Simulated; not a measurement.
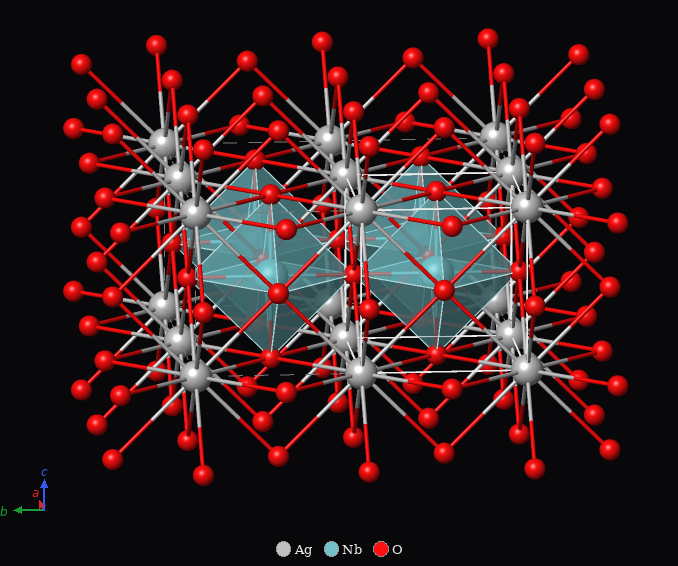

Drawn in the polyhedral manner and seen from a general direction. The picture spans 2×2×1 cells, one conventional unit cell being drawn with solid lines. Some atoms of the next cells are drawn as well.

NbAgO3, space group Pm-3m (No. 221), a = 3.96 Å, b = 3.96 Å, c = 3.96 Å, α = 90.00°, β = 90.00°, γ = 90.00°.

Results below were computed with DFT, PBE, plane waves, PAW; the settings were a basis cut at 420 eV, k-point mesh 6×6×6, Fermi-Dirac smearing of 0.02 eV, no spin polarisation.

Question: What is the band gap, if any?

Answer: A semiconductor at this level, with a gap of 1.45 eV, indirect; the smallest direct gap is 1.64 eV.

Question: Would the cell expand or shrink if it could?

Answer: The computed pressure is 4.7 GPa (compressed: it would expand).

Provenance: a structure type filled with these elements by a generator (whether the compound takes this form wasn't checked). Earlier steps of the study may have refined or changed the cell and positions. A calculation with the program used it as input.

At this level of theory the cell isn't at rest (compressed, at 5 GPa), so its distances can differ from those at equilibrium, the more so the softer the solid.

The PBE band structure behind this (5 atoms in its input) took 1.9 s of wall time on 2 threads of AMD EPYC 7R13 (Zen 3), with a peak memory of 0.56 GiB. Command: `dft run input.yaml --threads 2 --pin off --max-ram 20275MiB --backend cpu --events-out ev --progress --plain --runs-dir out`. The host was shared, and the program was a development build.
